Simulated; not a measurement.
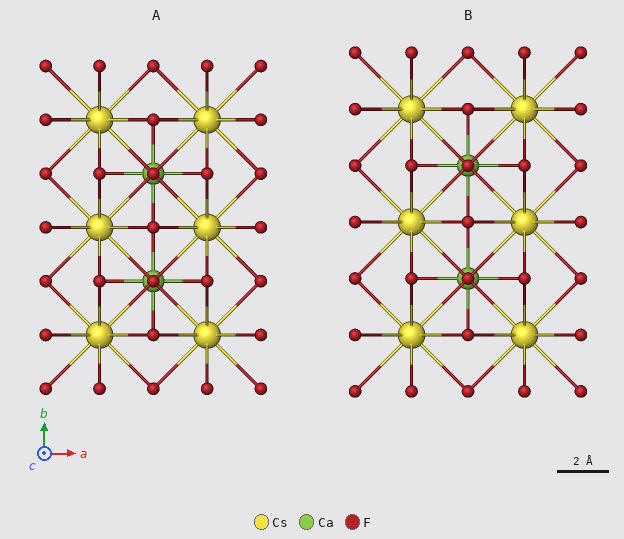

Two geometries of a crystal of CsCaF3 (built on the cubic perovskite type), drawn at one scale. One is the start of a relaxation, the other its converged end. A ball-and-stick model of the cell of the calculation, repeated 1 × 2 × 1 with one cell outlined, seen along the c axis.

Theory: DFT, PBEsol, plane waves, PAW. Settings: plane-wave cutoff 420 eV; k-point mesh 6 × 6 × 6; occupations fermi dirac; smearing width 0.03 eV; no spin polarisation; cell and atoms relaxed; force threshold 0.01 eV/Å; at most 120 steps.

**Which one is relaxed?**

Structure B is the relaxed one. The energy falls by 73.9 meV per atom in 4 accepted moves (6 points after the start). All forces vanish by symmetry, so only the cell relaxes. Pressure: 11.06 GPa at the start and 0.04 GPa at the end. At 2 points the geometry stayed and the basis and grid were re-selected for the new cell (energy shift of 13.0 meV per atom at most each time). No atom moves by more than 0.005 Å relative to the cell. The drawn cell changes as follows: a = b = c 4.280 → 4.492 Å (+5.0 %); the volume changes by +15.7 %. Near-neighbour distances that change, for instance: Cs–F 3.026 → 3.177 Å, Ca–F 2.140 → 2.246 Å. The space group stays Pm-3m (No. 221).

Run time: a run of the PBEsol relaxation behind this (5 atoms in its input) took 6.2 s of wall time on 2 threads of Intel Xeon Platinum 8488C (Sapphire Rapids), with a peak memory of 0.54 GiB. Command: `dft run input.yaml --threads 2 --pin off --max-ram 2211MiB --backend cpu --events-out ev --progress --plain --runs-dir out`. The host was shared, and the program was a development build.
